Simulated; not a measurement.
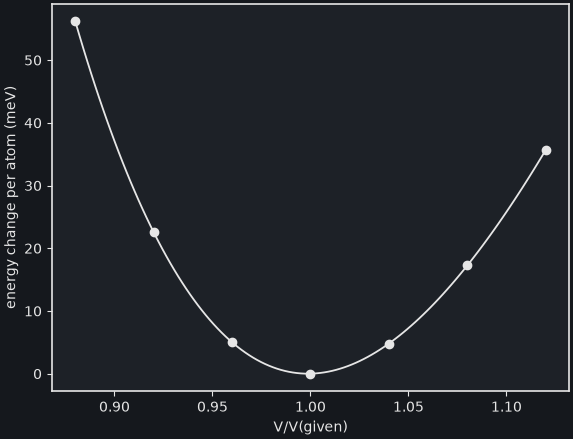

The figure shows the energy change per atom against V/V(given) for In, space group P6_3/mmc (No. 194).

Starting cell:
```yaml
crystal:
  lattice:
    - [3.39505, 0.00000, 0.00000]
    - [-1.69753, 2.94020, 0.00000]
    - [0.00000, 0.00000, 11.02813]
  atoms:
    - { symbol: In, position: [0.00000, 0.00000, 0.00000] }
    - { symbol: In, position: [0.00000, 0.00000, 0.50000] }
    - { symbol: In, position: [0.33333, 0.66667, 0.25000] }
    - { symbol: In, position: [0.66667, 0.33333, 0.75000] }
```

Calculation: plane-wave DFT, scalar-relativistic PAW made under PBE with cores redone for the functional, no dispersion; the given relaxed cell is scaled uniformly, energy at zero smearing counts from the unscaled cell, pressure at the given Fermi-Dirac smearing is positive in compression. Level: PBE, no spin polarisation.

wave cutoff 420 eV; smearing width 0.1 eV; k mesh 12×12×4.

V(given) is 27.52 Å³/atom.

From this curve and the settings, what does the calculation give for the pressure at the same points?

The pressure falls from 6.29 GPa at V/V(given) 0.88 to −2.96 GPa at 1.12, and changes sign near 1.00.

| V/V(given) | pressure (GPa) |
| --- | --- |
| 0.88 | 6.29 |
| 0.92 | 3.66 |
| 0.96 | 1.61 |
| 1.00 | 0.01 |
| 1.04 | −1.23 |
| 1.08 | −2.21 |
| 1.12 | −2.96 |

Cost: 7 timed runs behind this (PBE equation of state; inputs of 4 atoms) took 11 to 23 s of wall time each (median 15 s), on one thread of Intel Xeon Platinum 8259CL (Skylake/Cascade Lake). Launch command: `dft run input.yaml --threads 1 --pin off --max-ram 3584MiB --backend cpu --events-out ev --progress --plain --runs-dir out`. The hosts were shared, and the program was a development build.
